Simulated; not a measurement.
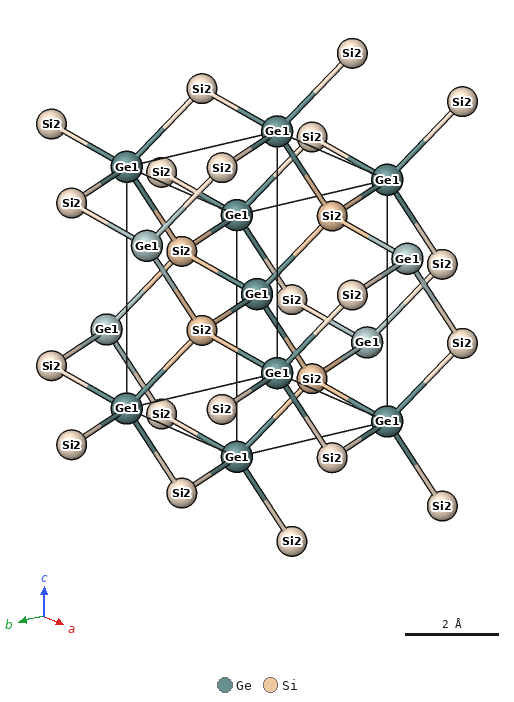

Fig. 1: The input geometry (ball-and-stick view of the cell 2 times as large as that of the calculation, set on its symmetry axes, seen at an oblique angle; neighbours outside the cell are drawn fainter; atoms are numbered from 1 in the order of the input).

## GeSi: band-structure calculation (part 1 of 2)

GeSi (I-4m2, 2 atoms in the cell), computed with DFT, HSE06, plane waves, PAW, no spin polarisation (unnamed code).

The structure was built on a prototype by a generator. The geometry comes from this level: r2SCAN (a point of a series of strains). It belongs to a series of runs on one base structure; here: biaxial_xy strain +3.3%. Figures and captions count atoms from 1; the log counts them from 0 in places.

Log:
```
Warning: output.stress: scf.convergence.dr2_threshold = 1e-7 eV (the SCF's general default) is looser than the 2e-10 eV advised for a printed stress (1e-10 eV for each atom of the cell: 2). What an SCF threshold leaves in a stress goes as its square root, and in the free energy as the threshold itself, and one threshold admits the most on a small cell: of the crystals measured, under no hybrid functional and no lock of the moments, on runs that ended without the residual-converged pass, on stresses that held no estimate of that error, the worst erred by over 100 MPa in a component at 1e-7 eV an atom and by under 5 at 1e-10. Set scf.convergence.dr2_threshold to 2e-10 eV or tighter. The threshold is an SCF's pass mark: one that does not reach it within its budget of iterations ends unconverged, or closes short of it on a stop that the run arms, and scf.convergence.dr2_threshold's page says what that costs each kind of run
Warning: output.stress: scf.exx.energy_threshold = 1e-6 eV is looser than the 2e-8 eV advised for a stress under a hybrid functional (1e-8 eV for each atom of the cell: 2). Every SCF of the exchange loop can meet its threshold on dr2 while the loop round them stops early: no threshold on dr2 bounds what that leaves in the stress. Set scf.exx.energy_threshold to 2e-8 eV or tighter. The threshold is the loop's pass mark: a loop that does not reach it within its budget of cycles ends unconverged, and scf.exx.energy_threshold's page has the law
scf.n_extra_bands = 4 over 9 filled bands (N_el = 18.0): the run solves 13 bands
Engine: dft, aarch64-unknown-linux-gnu
Pseudopotentials: kind: paw
Pseudopotential: Ge, paw, valence charge 14, recommended cutoff 420 eV (normal), Ge.paw
Pseudopotential: Si, paw, valence charge 4, recommended cutoff 420 eV (normal), Si.paw
Functional definition: HSE06
  parameter a = 0.25
  parameter omega = 0.11/bohr
  exchange = pbe_x - a*pbe_x_sr(omega) + a*exact_x_sr(omega)
  correlation = pbe_c
davidson cushion auto → on  (no smearing: the cushion is to keep the highest requested band from converging to the state above it; pin scf.eigensolver.cushion to override)
Crystal: 2 atoms, lattice volume = 45.465 Å³
Basis set: ecut = 420 eV, 909 PW (Γ), exchange–correlation on 54×54×60 points (8 copies of the dense FFT grid, shifted against one another)
Bands: 13, of which v1, the nominal top of the filled ones, is band 9 counted from 1 (8 counted from 0)
Symmetry: 8 space group operations
Space group: I-4m2 (ITA 119), of the structure as read, at distance tolerance 3.6e-5 Å
k-points: 30 of 216 (time reversal used)
Non-local potential: Ge, projectors of the file, l = 0: 2, l = 1: 2, l = 2: 3, l = 3: 1
Non-local potential: Si, projectors of the file, l = 0: 2, l = 1: 2, l = 2: 2
PAW form: soft (Blöchl's): semilocal exchange-correlation on the pseudo side does not see the compensation charge
PAW frozen core: Ge, regenerated for the run's functional, and the local potential with it (the file was generated under x = pbe(κ = 0.804, μ = 0.2195149727645171), c = pbe(β = 0.06672455060314922))
PAW frozen core: Si, regenerated for the run's functional, and the local potential with it (the file was generated under x = pbe(κ = 0.804, μ = 0.2195149727645171), c = pbe(β = 0.06672455060314922))
PAW one-centre angular grid: Ge, 590 points (default); XC on 64 Gauss nodes
PAW one-centre angular grid: Si, 110 points (default); XC on 64 Gauss nodes
Initial density: superposition of atomic densities (neutral atoms: chi_scale 0, normalization atom), corrected by the library's trained network
Initial wavefunctions: pseudopotential atomic-orbital guess
Functional: x = pbe(κ = 0.804, μ = 0.2195149727645171), c = pbe(β = 0.06672455060314922), warm-up for x = pbe(κ = 0.804, μ = 0.2195149727645171) + 0.25 (exact − pbe) at short range (hse, ω = 0.20786987370883472 Å⁻¹), c = pbe(β = 0.06672455060314922); HSE06 as pw.x's `hse` composes it (authors' and Libxc's form: `xc: wpbeh`)
SCF iter   1: F=—  HF=-4930.690508 eV  |F-HF|=—  |Δ(HF+E_count)|=         —  Δρ=1.03e-3  dr2=6.59e-4  ethr=1.77e-3  ⟨swp⟩=6.5  Hψ=1734  notcnv=0
preconditioner: auto → none  [insulator: Δε(μ)=0.410 eV  Ē_g=9.324 eV  n_scr=14 (ndim 8)  ℏωp=15.6 eV  f_vac=0.011]
SCF iter   2: F=—  HF=-4930.690643 eV  |F-HF|=—  |Δ(HF+E_count)|=   1.35e-4  Δρ=4.51e-4  dr2=1.05e-4  ethr=3.66e-6  ⟨swp⟩=4.8  Hψ=1377  notcnv=0  defer=5
iter 3 solved again at ethr=4.37e-8 eV; its pass at ethr=5.82e-7 eV (dr2=7.87e-6 eV) is discarded
SCF iter   3: F=-4930.690670 eV  HF=-4930.690677 eV  |F-HF|=7.64e-6  |Δ(HF+E_count)|=   3.44e-5  Δρ=1.26e-4  dr2=8.10e-6  ethr=4.37e-8  ⟨swp⟩=2.2  Hψ=2015  notcnv=0
SCF 1 stopped early in 3 iterations: F = -4930.690670 eV  dr2 = 8.10e-6
  greatest PAW one-centre occupation: 0.998 electrons in one spin orbital (limit 2), on the Ge atom at site 0 (counted from 0), in its partial waves of l = 2
Initial density: handed on by an earlier stage of this run
Initial wavefunctions: those handed on with the density
Functional: x = pbe(κ = 0.804, μ = 0.2195149727645171) + 0.25 (exact − pbe) at short range (hse, ω = 0.20786987370883472 Å⁻¹), c = pbe(β = 0.06672455060314922); HSE06 as pw.x's `hse` composes it (authors' and Libxc's form: `xc: wpbeh`)
Exchange kernel: α = 0.2500, screened, ω = 0.2079 Å⁻¹, Wigner–Seitz truncation, v(0) = 1046.6396 eV·Å³, q-mesh 6×6×6, nearest image of the exchange supercell L = 23.91 Å, pair-density grid 15×15×15, without the augmentation charges, whose exchange is taken in its separable form by FFT convolution over the k-point mesh (sized by the pseudopotential files, 24×24×24 at the most), smooth part of the exact exchange by density-matrix convolution
Frozen-core exchange: fock
SCF iter   1: F=—  HF=-4932.042896 eV  |F-HF|=—  |Δ(HF+E_count)|=         —  Δρ=8.81e-3  dr2=1.37e-2  ethr=4.50e-7  ⟨swp⟩=7.1  Hψ=2248  notcnv=0
preconditioner: auto → none  [insulator: Δε(μ)=0.904 eV  Ē_g=10.616 eV  n_scr=14 (ndim 8)  ℏωp=15.6 eV  f_vac=0.008]
SCF iter   2: F=—  HF=-4932.032850 eV  |F-HF|=—  |Δ(HF+E_count)|=   1.00e-2  Δρ=2.62e-3  dr2=2.74e-3  ethr=4.50e-7  ⟨swp⟩=4.3  Hψ=1685  notcnv=0
SCF iter   3: F=—  HF=-4932.032456 eV  |F-HF|=—  |Δ(HF+E_count)|=   3.93e-4  Δρ=1.33e-3  dr2=7.53e-4  ethr=4.50e-7  ⟨swp⟩=4.0  Hψ=1423  notcnv=0
SCF iter   4: F=—  HF=-4932.038094 eV  |F-HF|=—  |Δ(HF+E_count)|=   5.64e-3  Δρ=1.17e-3  dr2=2.35e-4  ethr=4.50e-7  ⟨swp⟩=4.0  Hψ=1650  notcnv=0
SCF iter   5: F=—  HF=-4932.037993 eV  |F-HF|=—  |Δ(HF+E_count)|=   1.01e-4  Δρ=2.31e-4  dr2=1.75e-5  ethr=4.50e-7  ⟨swp⟩=3.0  Hψ=1090  notcnv=0
SCF iter   6: F=-4932.038066 eV  HF=-4932.038069 eV  |F-HF|=2.50e-6  |Δ(HF+E_count)|=   7.57e-5  Δρ=1.27e-4  dr2=4.22e-6  ethr=4.56e-8  ⟨swp⟩=4.0  Hψ=1231  notcnv=0
SCF 2 stopped early in 6 iterations: F = -4932.038066 eV  dr2 = 4.22e-6
hybrid outer 1: dexx = +6.592e-3 eV, tail = 3.52e-5 eV
Exchange kernel: α = 0.2500, screened, ω = 0.2079 Å⁻¹, Wigner–Seitz truncation, v(0) = 1046.6396 eV·Å³, q-mesh 6×6×6, nearest image of the exchange supercell L = 23.91 Å, pair-density grid 15×15×15, without the augmentation charges, whose exchange is taken in its separable form by FFT convolution over the k-point mesh (sized by the pseudopotential files, 24×24×24 at the most), smooth part of the exact exchange by density-matrix convolution
Frozen-core exchange: fock
SCF iter   1: F=—  HF=-4932.038295 eV  |F-HF|=—  |Δ(HF+E_count)|=         —  Δρ=7.67e-5  dr2=1.35e-6  ethr=9.77e-7  ⟨swp⟩=2.7  Hψ=925  notcnv=0
preconditioner: auto → none  [insulator: Δε(μ)=0.949 eV  Ē_g=10.627 eV  n_scr=14 (ndim 8)  ℏωp=15.6 eV  f_vac=0.009]
SCF iter   2: F=—  HF=-4932.038294 eV  |F-HF|=—  |Δ(HF+E_count)|=   2.44e-7  Δρ=7.30e-6  dr2=9.80e-8  ethr=5.63e-9  ⟨swp⟩=3.9  Hψ=1355  notcnv=0
SCF iter   3: F=—  HF=-4932.038295 eV  |F-HF|=—  |Δ(HF+E_count)|=   6.48e-7  Δρ=5.19e-6  dr2=1.74e-8  ethr=6.67e-11  ⟨swp⟩=4.4  Hψ=1443  notcnv=0
SCF iter   4: F=-4932.038295 eV  HF=-4932.038295 eV  |F-HF|=2.12e-9  |Δ(HF+E_count)|=   4.12e-9  Δρ=2.11e-6  dr2=3.06e-9  ethr=6.67e-11  ⟨swp⟩=3.0  Hψ=1107  notcnv=0
SCF 3 converged in 4 iterations: F = -4932.038295 eV  dr2 = 3.06e-9
  Residual-converged pass: ⟨swp⟩=2.4  Hψ=793  notcnv=0  max |occ|·‖R‖ = 2.4e-6 eV (tolerance 2.4e-6 eV)  dr2=3.05e-9  dr2_onsite=1.41e-9  max |Δocc| = 0.0e0
```

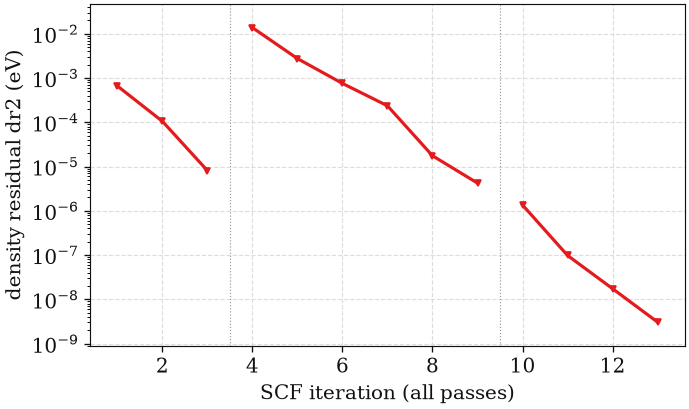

Fig. 2: Convergence of the self-consistent field: density residual dr2 against the SCF iteration. The run starts with a semilocal functional; after that each stretch between dotted lines is one SCF of the hybrid functional between two exact rebuilds of the exchange operator by the outer loop. Early passes are stopped at a loose threshold. The passes take 3, 6 and 4 iterations.

```
hybrid outer 2: dexx = +3.550e-7 eV, tail = 1.68e-8 eV, Δε = 2.85e-3 eV (about 1.04e-4 eV left of the loop's levels)
NSCF: frozen V_eff on 7 k-points
hybrid SCF converged: 2 outer / 10 inner (+3 warm-up), last move |dexx| = 3.55e-7 eV, tail = 1.68e-8 eV
Stability not checked: this state was not tested for a lower state beside it, because the functional holds exact exchange (a hybrid, or Hartree-Fock), whose exchange loop this test does not read (fock_operator; see scf.lower_state_search)
Free energy (F): -4932.038295 eV
Frozen-core exchange: fock
Harris-Foulkes:  -4932.038295 eV  (|F-HF|=2.12e-9)
Internal energy: -4932.038295 eV  (E = F + TS)
E sigma→0 (E₀):  -4932.038295 eV
Fermi energy:    6.568723 eV
--- Per-component energies (eV) ---
  E_band       = -203.937089
  E_kinetic    = 149.036990
  E_local      = -2696.408454  (includes V_loc(G=0)·N_el)
  E_nonlocal   = 444.562885
  E_hartree    = 1184.894199
  E_xc         = -105.083870
  E_vxc        = -89.144771  (∫ρ·V_xc dr)
  E_exx        = -59.884832  (= α·E_x^exact, valence–valence)
  E_paw        = -2499.279199  (= ΣΔE_a)
  E_vpaw       = -262.002318  (= ΣTr[D̂ρ^β])
  E_aug_tail   = 0.000275  (compensation charges beyond the density's cutoff)
  E_ewald      = -1349.451798
  E_core_change = -0.424490  (= ΣΔE_core)
  E_smearing   = -0.000000  (= −TS)
  E_closure    = -0.000001  (closes the sum)
  Σ components = -4932.038295   (vs F -4932.038295, Δ=0.00e0)
--- Forces (eV/Å), atoms counted from 1 ---
  atom   1  Ge     0.00000000     0.00000000     0.00000000
  atom   2  Si    -0.00000000     0.00000000     0.00000000
  max |Σ_I F_I| component: 8.33e-17 eV/Å
--- Stress (GPa, compression-positive) ---
       -5.574063       0.000000      -0.000000
       -0.000000      -5.574063       0.000000
       -0.000000       0.000000      -2.655812
  P = ⅓ Tr σ = -4.6013 GPa (-46.013 kbar)
--- Band table (eV; the first three rows and the last of 30) ---
  k-point 0: bands = ["-21.0127", "-21.0127", "-21.0099", "-20.9879", "-20.9844", "-6.7945", "6.3310", "6.3310", "6.5687", "8.2261", "9.5284", "9.6680", "9.6680"]
  k-point 1: bands = ["-21.0122", "-21.0115", "-21.0092", "-20.9879", "-20.9842", "-6.4311", "3.5652", "5.8321", "6.0328", "8.5542", "10.2589", "10.3103", "11.5211"]
  k-point 2: bands = ["-21.0117", "-21.0095", "-21.0077", "-20.9877", "-20.9836", "-5.4223", "0.4053", "5.1690", "5.4357", "7.9255", "10.6809", "10.8545", "14.5016"]
  k-point 29: bands = ["-21.0153", "-21.0035", "-21.0035", "-20.9915", "-20.9806", "-2.8410", "-2.0341", "3.2026", "3.2026", "7.5177", "7.7552", "16.8253", "16.8253"]
```

Run time: the HSE06 single point behind this (2 atoms in its input) took 33 s of wall time on 4 threads (processor not recorded). Command: `dft run input.yaml --threads 4 --pin off --max-ram 3686MiB --backend cpu --events-out ev --progress --plain --runs-dir out`. The unnamed code was a development build.
